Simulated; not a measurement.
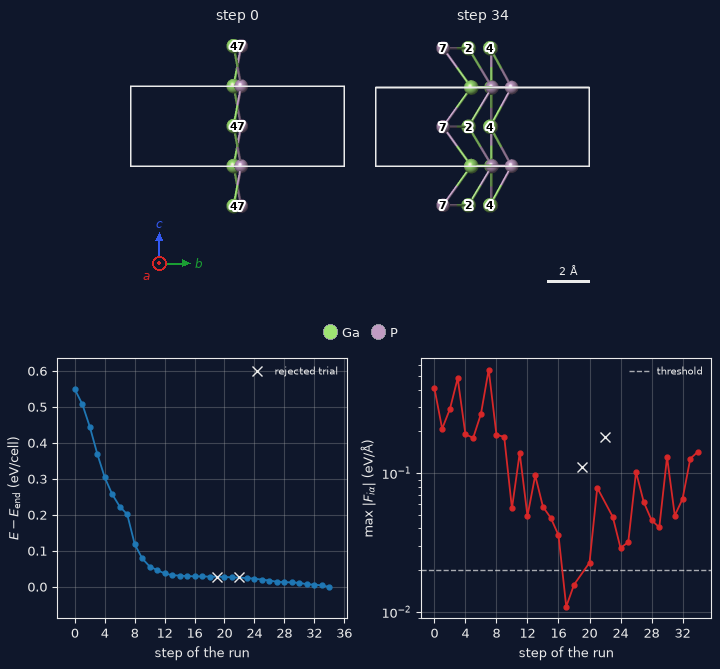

First and last geometry of a relaxation of a wire of composition GaP, with the history of the run. A ball-and-stick model of the cell of the calculation, with the vacuum cut short, seen along the a axis.

Case: zigzag ribbon, 4 formula units a period, edge spins opposed.

Theory: DFT PBEsol, scalar-relativistic, plane waves, PAW. Settings: plane-wave cutoff 420 eV; k-point mesh 1 × 1 × 14; occupations gaussian; smearing width 0.05 eV; collinear spin; cell relaxed at fixed a, b, alpha, beta, gamma; force threshold 0.02 eV/Å; at most 45 steps.

Q: What do the curves and the structures tell?

A: The run was cut off at its time limit before the relaxation converged, so the last structure is only a point on the way. After 32 accepted moves (34 points after the start) the energy has fallen by 0.549 eV per cell of the calculation. The largest force component goes from 0.41 to 0.14 eV/Å. The line search rejected the trial steps at points 19, 22 of the run, counted from 0. The atom that moves furthest relative to the centre of the atoms is a P atom (2.11 Å). By element the largest moves are P 2.11 Å, Ga 1.84 Å. Along the periodic axis the drawn cell goes c 3.858 → 3.790 Å (−1.8 %). Among the contacts that change: Ga–P 2.257 → 2.378 Å, Ga–P 2.257 → 2.347 Å, Ga–P 2.257 → 2.295 Å, Ga–P 2.257 → 2.271 Å. Among the angles between lasting bonds that change: Ga–P–Ga 117.5° → 78.0°, Ga–P–Ga 117.5° → 79.6°, Ga–P–Ga 117.5° → 104.2°. The program noted that the starting moments weren't kept. Cost: 18 min on 4 threads of Arm Neoverse V2, on a shared host, peak memory 1.4 GiB.
